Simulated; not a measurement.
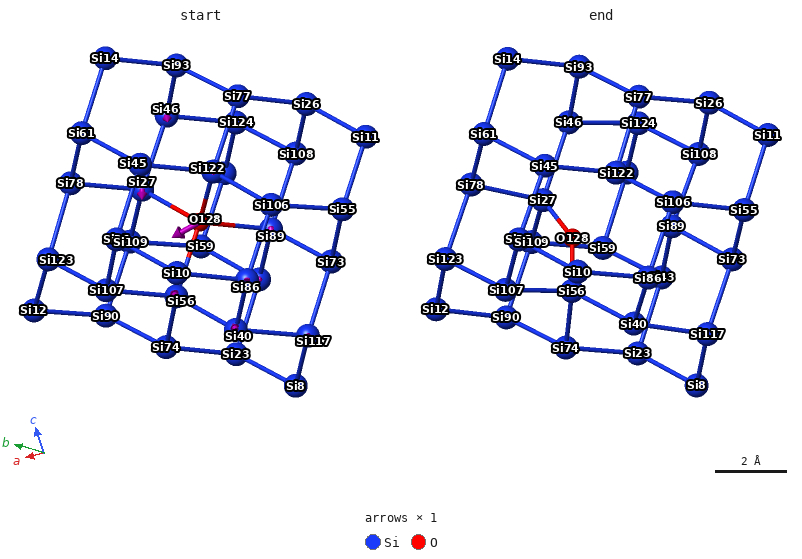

The structure of a defect cell of composition Si₁₂₇O (cell charge −1) before (left) and after (right) a relaxation, at one scale. The purple arrows give the displacements, at their true length.

Style: ball-and-stick. Shown: the atoms within 5.8 Å of the atom that moves most (axes of the cell of the calculation (origin shifted)), from a free direction.

Computed with DFT, PBEsol, PAW, plane waves. Settings: plane-wave cutoff 420 eV; k-point mesh 1 × 1 × 1; mesh shifted by (0.25, 0.25, 0.25); collinear spin; atoms relaxed in a fixed cell; force threshold 0.03 eV/Å; at most 80 steps.

What changed between the two?

Answer. The O atom moves most: 0.95 Å along [1 1 −1]. By element the largest moves are O 0.95 Å, Si 0.33 Å. The lattice vectors keep their values. Among the contacts that change: O–Si 2.350 → 1.699 Å, O–Si 2.338 → 2.968 Å, O–Si 2.321 → 1.695 Å, O–Si 2.367 → 2.970 Å. Among the angles between lasting bonds that change: Si–Si–Si 110.6° → 103.5°, Si–Si–Si 110.2° → 103.5°, Si–Si–Si 109.1° → 103.1°. After 15 geometry steps the energy has fallen by 2.182 eV per cell of the calculation. The largest force component goes from 0.93 to 0.004 eV/Å. The program noted that the starting moments weren't kept. The run may lie on a higher electronic state than the lowest, so the end point isn't shown to be the ground-state structure.

Limits of the set-up: the cell is charged, on a uniform background, and energies carry no finite-size correction.

The PBEsol relaxation behind this (128 atoms in its input) took 82 s on one NVIDIA GB300 GPU, with 8 threads of Arm Neoverse V2. The command was `dft run in.yaml --threads 8 --pin off --max-ram 118750MiB --runs-dir r --events-out ev --progress --plain --backend cuda --devices 0,`. The host was shared, and the program was a development build.
